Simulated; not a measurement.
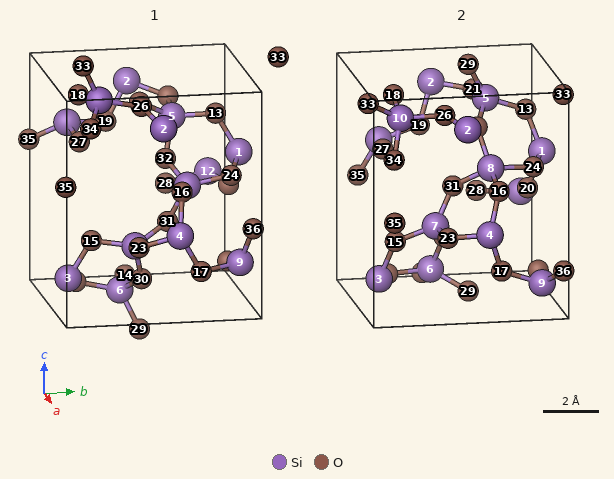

Two geometries of solid SiO2 (a generated structure, set up in P4_12_12), drawn at one scale. One is the start of a relaxation, the other its converged end. Style: ball-and-stick. Shown: the cell of the calculation (origin shifted), slightly off an axis.

Computed with DFT, PBE, plane-wave PAW, default files, scalar-relativistic. (plane-wave cutoff 420 eV; k-point mesh 3 × 3 × 3; occupations fermi dirac; smearing width 0.02 eV; no spin polarisation; atoms relaxed in a fixed cell; force threshold 0.02 eV/Å; at most 60 steps)

Question: Which one is relaxed?

Answer: Structure 1 is the relaxed one. The largest moves, 1.62 Å, are those of O atoms. Largest moves by element: O 1.62 Å, Si 0.78 Å. The lattice vectors keep their values. Among the contacts that change: O–Si 1.592 → 1.627 Å, O–Si 1.652 → 1.682 Å, O–Si 1.641 → 1.661 Å. Bond angles that change, for instance: O–Si–O 138.9° → 127.3°, Si–O–Si 126.0° → 115.2°, Si–O–Si 117.1° → 108.5°. The space group stays P4_12_12 (No. 92). After 20 geometry steps the energy has fallen by 42.5 meV per atom. The largest force component goes from 0.93 to 0.00095 eV/Å. The forces were under the threshold at step 7 (counted from 0), but the run went on from there. Cost: 98 s on 4 threads of Intel(R) Xeon(R) 6975P-C (Granite Rapids), on a shared host, peak memory 1.7 GiB.
